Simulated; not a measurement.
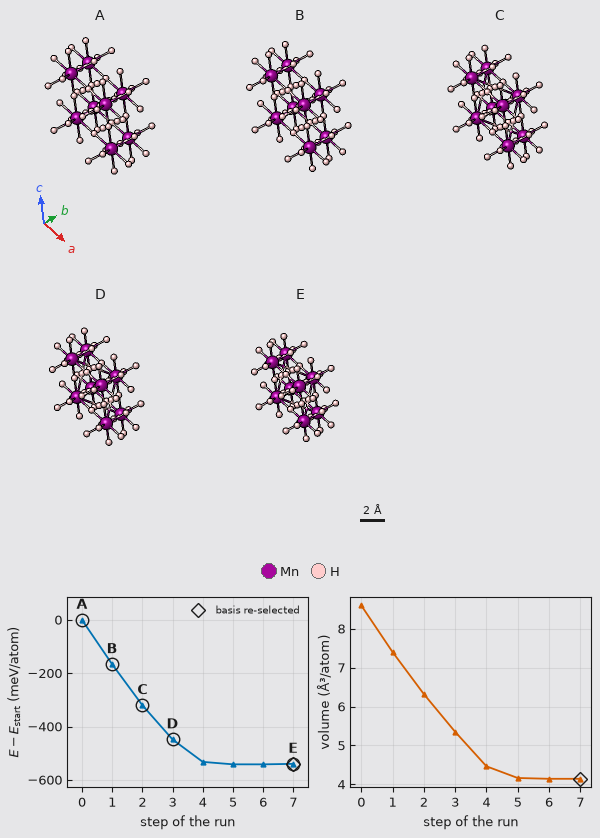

Frames of a relaxation of a crystal of MnH7 (a generated structure, set up in Im-3m) (coarse preliminary run), marked on the history of the run. A ball-and-stick model of the cell of the calculation, seen slightly off an axis.

The calculation used DFT PBE, scalar-relativistic, plane waves, PAW. (plane-wave cutoff 420 eV; k-point mesh 6 × 6 × 6; occupations gaussian; smearing width 0.1 eV; collinear spin; cell and atoms relaxed; force threshold 0.04 eV/Å; at most 70 steps)

**What happens along the run?**

The energy falls by 540 meV per atom in 6 accepted moves (7 points after the start). All forces vanish by symmetry, so only the cell relaxes. Pressure: −21.40 GPa at the start and −0.23 GPa at the end. The SCF was repeated once at an unchanged geometry on a basis and grid sized afresh for the cell, which shifted the energy by 1.9 meV per atom at most. No atom moves by more than 0.005 Å relative to the cell. The drawn cell changes as follows: a = b = c 4.471 → 3.505 Å (−21.6 %); the volume changes by −51.8 %. Among the contacts that change: H–Mn 2.581 → 2.024 Å, H–Mn 2.235 → 1.752 Å. New near contacts form: H–Mn (2.58 → 2.02 Å). The space group stays Im-3m (No. 229). Energy changes below include the shifts from bases selected anew. From step 0 to 1: volume −13.9 %, energy −166 meV per atom. From step 1 to 2: volume −14.6 %, energy −154 meV per atom. From step 2 to 3: volume −15.3 %, energy −128 meV per atom. From step 3 to 7: volume −22.6 %, energy −91.5 meV per atom.

The PBE cell relaxation behind this (8 atoms in its input) took 26 s of wall time on one thread of Arm Neoverse V1, with a peak memory of 0.33 GiB. The command was `dft run input.yaml --threads 1 --pin off --max-ram 2048MiB --backend cpu --events-out ev --progress --plain --runs-dir out`. The host was shared, so the time is rough. The program was a development build.
